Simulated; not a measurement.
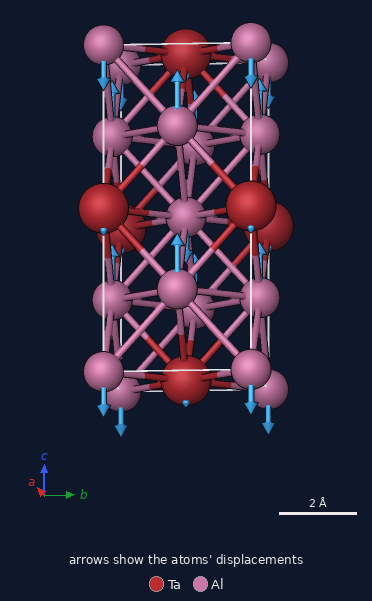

One vibrational mode of solid TaAl₃ (a generated structure) at the zone centre. The blue arrows give the relative displacements of the atoms. The picture is a ball-and-stick view of the conventional cell (2 times the calculation's cell), seen from a free direction. Lengths and directions refer to the drawn axes.

These are results of DFT PBE, scalar-relativistic, plane waves, PAW, not measurements. Set-up: plane-wave cutoff 420 eV; k-point mesh 16 × 16 × 16; occupations fermi dirac; smearing width 0.15 eV; no spin polarisation.

The frequencies depend somewhat on the k-mesh and the smearing.

> Give the symmetry, activity and frequency of this mode.

This is the A₂u mode at 9.1 THz, optical level 4 of 6, counted from below, infrared-active by symmetry. The Al (4d) sublattice moves against the Al (2a) and Ta sublattices, along c; the kinetic energy is shared as Al 92 %, Ta 8 %. In this calculation the crystal has no gap, so free carriers would screen its infrared response.

Cost: the PBE phonon run behind this needed 4.2 min of wall time on one thread of Intel Xeon 6975P-C (Granite Rapids), with a peak memory of 2 GiB. The host was shared with other jobs. The program was a development build.
